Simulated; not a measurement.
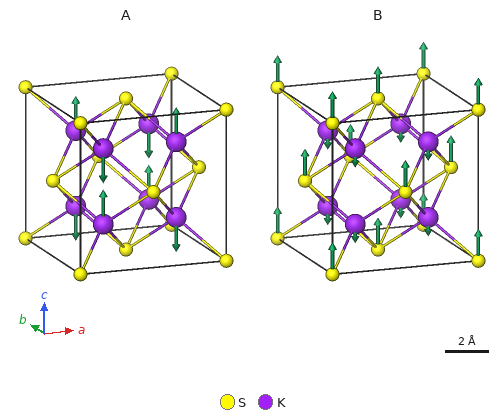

Modes of solid K$_{2}$S (a generated structure) at a fixed volume, space group Fm-3m (No. 225), at the zone centre (one member of each degenerate set). The green arrows are the displacements of the atoms (eigenvector over the root of the mass), of arbitrary overall length and sign. A ball-and-stick model of the conventional cell (4 times the calculation's cell), seen slightly off an axis. Lengths and directions refer to the drawn axes.

All numbers below come from DFT LDA, scalar-relativistic, plane waves, PAW.

Frequencies are those without the non-analytic (LO–TO) term.

Question: Give the symmetry species and the selection rules of each.

Answer: A is T₂g, Raman-active by symmetry (127 cm⁻¹). B is T₁u, infrared-active by symmetry (167 cm⁻¹). The crystal has a centre of inversion, so no mode is both.

Run time: the LDA phonon run behind this took 2 min (wall time) on one thread (processor not recorded). Launch command: `dft run input.yaml --threads 1 --pin off --max-ram 1228MiB --backend cpu --events-out ev --progress --plain --runs-dir out`. The program was a development build.
